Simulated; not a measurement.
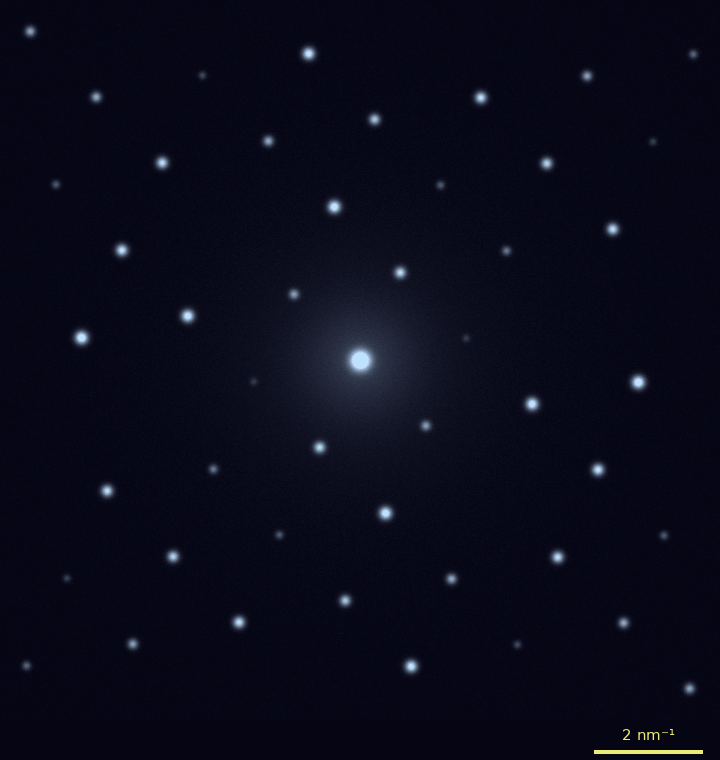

Simulated selected-area electron diffraction pattern (80 kV, kinematic approximation, thin crystal, B = 0.8 Å² for all atoms).

It belongs to Ir, space group R-3m (No. 166), a = 7.08 Å, c = 16.70 Å (hexagonal axes). Structure: coordinates from a relaxation with DFT PBE, scalar-relativistic, plane waves, PAW; the starting structure was generated, so it need not be a known form of this composition.

```cif
data_structure
_symmetry_space_group_name_H-M 'R-3m:H'
_symmetry_Int_Tables_number 166
_cell_length_a 7.0817
_cell_length_b 7.0817
_cell_length_c 16.7003
_cell_angle_alpha 90.000
_cell_angle_beta 90.000
_cell_angle_gamma 120.000
_cell_volume 725.32
loop_
_atom_site_label
_atom_site_type_symbol
_atom_site_symmetry_multiplicity
_atom_site_Wyckoff_symbol
_atom_site_fract_x
_atom_site_fract_y
_atom_site_fract_z
_atom_site_occupancy
Ir1 Ir 18 h 0.11768 0.88232 0.89450 1
Ir2 Ir 18 h 0.21410 0.78590 0.02673 1
```

Which low-index zone axis gives this pattern?

The spots form an oblique net whose two shortest vectors correspond to d = 5.76 Å and 5.57 Å, 69.8° apart. They index as 0 -1 1 and 0 0 3, so the zone axis is ±[100] (or an equivalent direction of <100>). The zone [211] gives nearly the same net, so geometry alone does not settle it; this pattern was computed for [100].

Which reflections of this zone are missing, and why?

The lattice centring (R) removes all reflections that break −h + k + l = 3n; reflections such as 0 2 -2, 0 2 4 are allowed by the space group alone, but for these atoms absent or too weak to see.

Run time: the PBE cell relaxation behind this (12 atoms in its input) took 4.3 min of wall time on 4 threads (processor not recorded). The program was a development build.
